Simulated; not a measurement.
System: Co.

```yaml
crystal:
  lattice:
    - [2.28487, 0.00000, 0.00000]
    - [0.00000, 2.28487, 0.00000]
    - [0.00000, 0.00000, 2.28487]
  atoms:
    - { symbol: Co, position: [0.00000, 0.00000, 0.00000] }
```

Space group Pm-3m; set up as Co, simple cubic; a generated structure, not necessarily the stable one.

The calculation used DFT, PBE, plane waves (420 eV) with PAW, fully relativistic with spin-orbit coupling.

Question: What will maps of the valence pseudo-density and electron localisation function show?

Answer: Co–Co (2.28 Å): ρ is about 0.42 e/Å³ halfway; the ELF is about 0.20 at the midpoint: no shared electron pair shows on this line.

Question: Metal or insulator at this level of theory?

Answer: It has no gap at the Fermi level in this calculation.

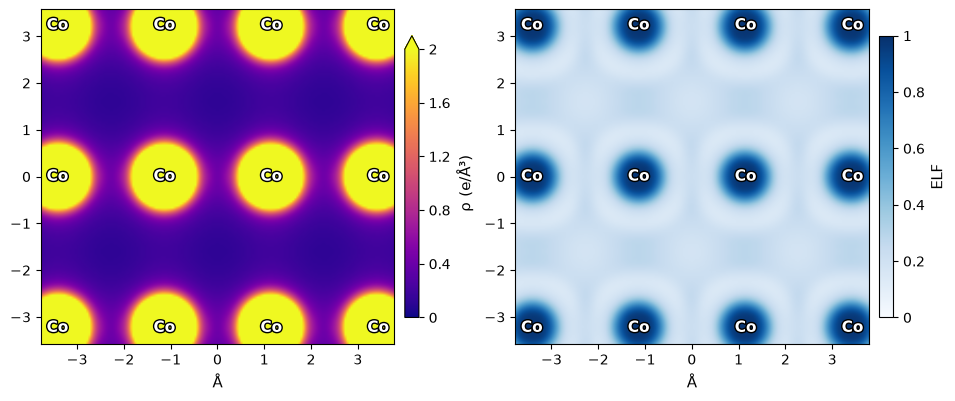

Computed valence pseudo-density and electron localisation function on the (101) plane of the conventional cell, in this order. 

Time and hardware: the run behind this needed 14 s of wall time on one thread of Intel Xeon Platinum 8259CL (Skylake/Cascade Lake). The host was shared, so the time is rough. The program was a development build.
